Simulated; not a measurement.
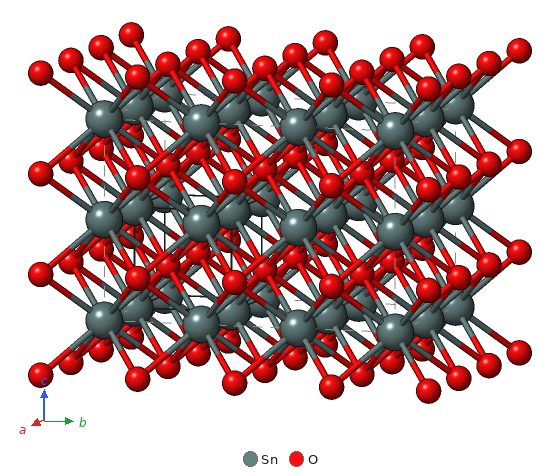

SnO (space group Pm-3m, No. 221). Coordinates: coordinates from a relaxation with the program, DFT PBE, scalar-relativistic, plane waves, PAW; the starting structure was generated, so it need not be a known form of this composition.

Bonds are taken as O–Sn below 3.1 Å; no other contact counts. Atoms with one bond or none are removed and atoms with two bonds are replaced by edges, until no such atom is left.

What kind of net remains, and which atoms are its nodes?

A uninodal 8-connected, three-periodic net: Sn and O are 8-connected nodes.

Name the underlying net.

It is the bcu net, known from CsCl and the body-centred cubic metals.

Is the net interpenetrated?

It is a single net, without interpenetration.

Give the first ten terms of the coordination sequence (nodes one, two, three … edges away).

Sn and O: 8, 26, 56, 98, 152, 218, 296, 386, 488, 602.

Give the point symbol of each node (shortest cycle at each angle).

Sn and O: 4²⁴·6⁴.

The simplified net, drawn on the atoms' positions. Nodes are coloured by element. Edges to nodes outside the piece are drawn as stubs.

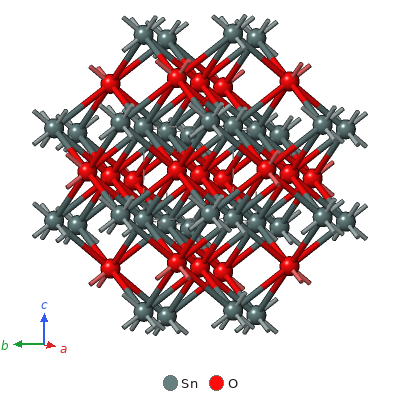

Cost: the PBE cell relaxation behind this (2 atoms in its input) took 13 s of wall time on one thread of Intel Xeon Platinum 8488C (Sapphire Rapids), with a peak memory of 0.39 GiB. The command was `dft run input.yaml --threads 1 --pin off --max-ram 2048MiB --backend cpu --events-out ev --progress --plain --runs-dir out`. The host was shared, and the program was a development build.
